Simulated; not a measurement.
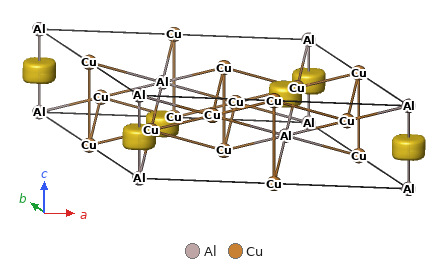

Figure. AlCu$_{3}$. Isosurface of the ELF at 0.6 (yellow), seen slightly off an axis. Only the valence region is drawn (cores and ρ < 0.01 e/Å³ removed). Sticks mark near contacts.

Space group R-3m; a structure generated by program, which may or may not match a known phase; computed without spin polarisation.

Level of theory: DFT PBE, scalar-relativistic, plane waves, PAW.

Core electrons are frozen (PAW), and the valence fields are smoothed inside the atomic spheres.

The calculation's input:

```
crystal:
  lattice:
    - [4.1185241721, 2.3778310394, 0.8633467954]
    - [-4.1185241721, 2.3778310394, 0.8633467954]
    - [0.0, -4.7556620788, 0.8633467954]
  atoms:
    - { symbol: Al, position: [0.0, 0.0, 0.0] }
    - { symbol: Cu, position: [0.5, 0.5, 0.0] }
    - { symbol: Cu, position: [0.0, 0.5, 0.5] }
    - { symbol: Cu, position: [0.5, 0.0, 0.5] }
basis:
  ecutwfc: 420
kpoints:
  mp_grid: { grid: [18, 18, 18] }
hamiltonian:
  xc: pbe
scf:
  occupations: { method: gaussian, width: 0.1 }
output:
  forces: true
  stress: true
  eigenvalues: true
  write_density: true
  write_potential: true
  elf: true
  volumetric_format: npy
relax:
  adjacent_minimum: "off"
  f_tol: 0.01
  max_steps: 80
  cell: { stress_tol: 0.05 }
```

Launched as:

```sh
dft run input.yaml --threads 1 --pin off --max-ram 2560MiB --backend cpu --events-out ev --progress --plain --runs-dir out
```

Below, planes, directions and counts refer to the conventional cell (a = 8.23 Å, b = 8.23 Å, c = 2.60 Å, α = 90.00°, β = 90.00°, γ = 120.00°).

The fields are those of the relaxed geometry.

**Where are the electrons localised?**

The surface consists of three regions between bonded Al–Al atoms, counted in one cell of 12 atoms. Regions shared between cells count once. Along the contacts the grid gives the following. Cu–Cu (2.53 Å): the ELF is about 0.25 at the midpoint: no shared electron pair shows on this line. Al–Cu (2.53 Å): the ELF is about 0.40 at the midpoint.

**Does the calculation make it a metal, or give it a gap?**

It has no gap at the Fermi level in this calculation.

The PBE cell relaxation behind this (4 atoms in its input) took 2 min (wall time) on one thread of Intel Xeon 6975P-C (Granite Rapids), with a peak memory of 1 GiB. The host was shared with other jobs. The program was a development build.
